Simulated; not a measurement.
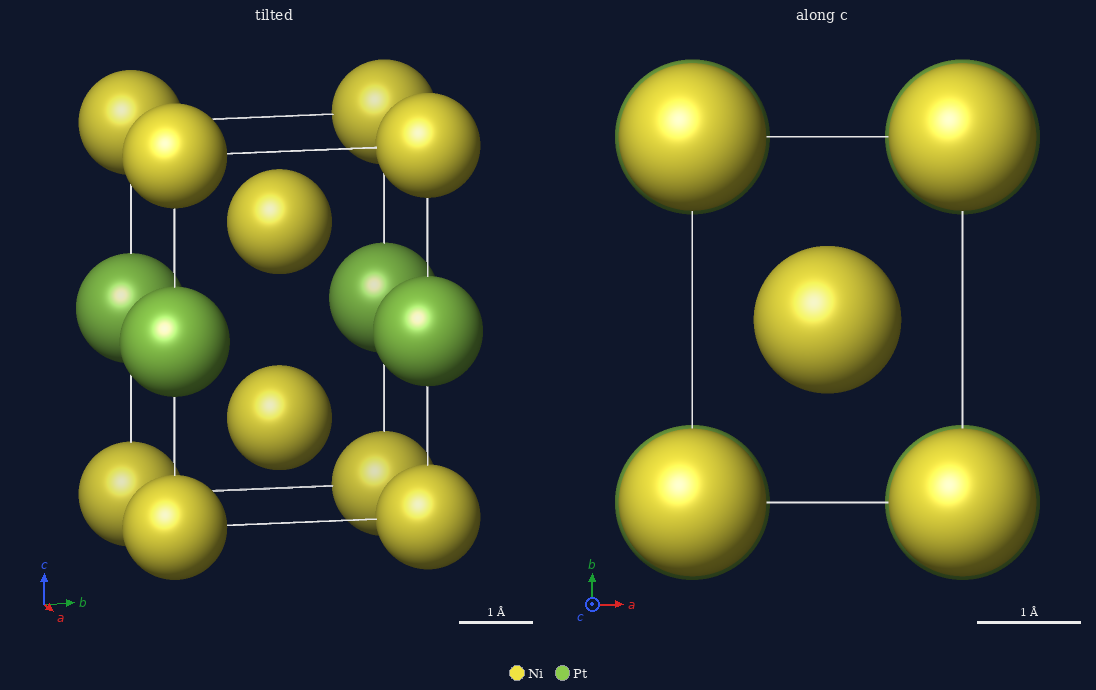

We look at a spheres-only model of the crystal slightly off an axis and along the c axis. The edges of the conventional unit cell are marked. Cell: a = 2.64 Å, b = 3.57 Å, c = 5.19 Å, α = 90.00°, β = 90.00°, γ = 90.00°.

It derives from a structure type filled with these elements by a generator (whether the compound takes this form wasn't checked). Earlier steps of the study, as a rule a relaxation of our own, may have changed the cell and positions, so they can lie some per cent off the listed ones. The program was used for an electronic-structure calculation on it.

Notes on the structure:

The solid is Ni3Pt. It belongs to space group Pmmm (No. 47) and has a primitive orthorhombic lattice. One cell contains 3 Ni, 1 Pt, 4 atoms in all.

All computed values are from DFT PBE, scalar-relativistic, plane waves, PAW. Settings: wavefunction cutoff 420 eV, the zone sampled with 18×14×10 points, Gaussian smearing of 0.1 eV, collinear spins.

Which atoms carry magnetic moments in this run, and how do they order?

The state reached is ferromagnetic. Sizes: Ni 0.7 μB and Pt 0.3 μB; net moment 2.4 μB in the run's cell of 4 atoms.

How large a gap does the method give, if there is one?

A metal: bands cross the Fermi level.

List the Bader charges.

Ni +0.10 to +0.19 e; Pt -0.48 e.

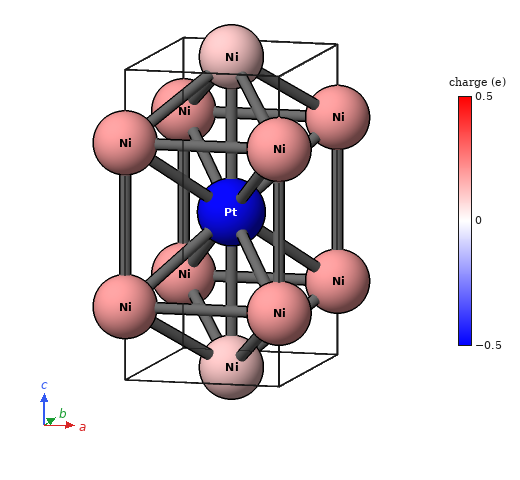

The atoms coloured by those charges. The run's cell of 4 atoms is drawn, so axes and origin can differ from the first picture.

Can this geometry be taken as optimised?

Yes. All forces vanish to within 0.01 eV/Å. The pressure is 0.0 GPa, close to zero.

A run of the calculation behind this (4 atoms in its input, 2 SCF iterations) took 61 s on 4 threads of Arm Neoverse V2, with a peak memory of 1.6 GiB. Launch command: `dft run input.yaml --threads 4 --pin off --max-ram 8192MiB --backend cpu --events-out ev --progress --plain --runs-dir out`. The host was shared, so the time is rough. The program was a development build.
